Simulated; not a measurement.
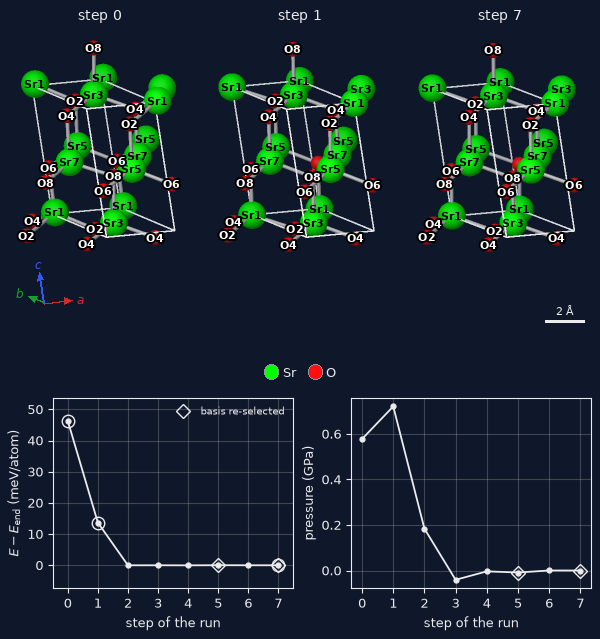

Frames of a relaxation of solid SrO (built on the zincblende type), marked on the history of the run. A ball-and-stick model of the cell of the calculation, reduced to other axes, seen slightly off an axis. Lengths and directions refer to the drawn axes.

Case: shaken.

The calculation used DFT, PBEsol, plane waves, PAW. (plane-wave cutoff 420 eV; k-point mesh 6 × 6 × 6; occupations fermi dirac; smearing width 0.05 eV; no spin polarisation; cell and atoms relaxed; force threshold 0.01 eV/Å; at most 120 steps)

What happens along the run?

Over 5 accepted moves (7 points after the start) the energy falls by 46.3 meV per atom. Largest force component: 1.2 eV/Å at the start, 0.00016 eV/Å at the end. The pressure goes from 0.58 to 0.00 GPa. At 2 points the geometry stayed and the basis and grid were re-selected for the new cell (energy shift of less than 0.05 meV per atom at most each time). The largest move relative to the cell is that of Sr1, 0.15 Å roughly along [−3 2 −1]. Largest moves by element: Sr 0.15 Å, O 0.14 Å. Cell: a 3.939 → 3.914 Å (−0.6 %), b 6.784 → 6.787 Å (+0.1 %), c 6.852 → 6.788 Å (−0.9 %), α 68.8° → 70.4°, β 89.7° → 90.0°, γ 89.6° → 90.0°. Volume −0.4 %. Near-neighbour distances that change, for instance: Sr5–O6 2.221 → 2.398 Å, Sr5–O6 (another image) 2.569 → 2.398 Å, Sr1–O2 2.554 → 2.398 Å, Sr1–O4 2.525 → 2.398 Å. Among the angles between lasting bonds that change: O2–Sr1–O6 119.4° → 109.5°, Sr1–O6–Sr7 101.2° → 109.3°, Sr1–O6–Sr5 117.7° → 109.5°. The space group (tolerance 0.01 Å) goes from P1 (No. 1) to F-43m (No. 216). Energy changes below include the shifts from bases selected anew. From step 0 to 1: Sr1 moves most (0.19 Å), volume −1.3 %, energy −32.6 meV per atom. From step 1 to 7: Sr1 moves most (0.07 Å), volume +0.8 %, energy −13.7 meV per atom.

| step | E − E(0), meV/atom | largest force component, eV/Å | pressure, GPa | volume, Å³/atom | note |
| --- | --- | --- | --- | --- | --- |
| 0 | 0.00 | 1.2346 | 0.58 | 21.330 |  |
| 1 | -32.63 | 0.7654 | 0.72 | 21.061 |  |
| 2 | -46.32 | 0.0157 | 0.18 | 21.180 |  |
| 3 | -46.31 | 0.0012 | -0.04 | 21.250 |  |
| 4 | -46.34 | 0.0002 | 0.00 | 21.239 |  |
| 5 | -46.29 | 0.0004 | -0.01 | 21.239 | same geometry, new basis |
| 6 | -46.31 | 0.0002 | 0.00 | 21.236 |  |
| 7 | -46.31 | 0.0002 | 0.00 | 21.236 | same geometry, new basis |

Timing: the PBEsol relaxation behind this (8 atoms in its input) needed 64 s on 2 threads of AMD EPYC 9R45 (Zen 5), with a peak memory of 0.83 GiB. The command was `dft run input.yaml --threads 2 --pin off --max-ram 2211MiB --backend cpu --events-out ev --progress --plain --runs-dir out`. The host was shared, so the time is rough. The program was a development build.
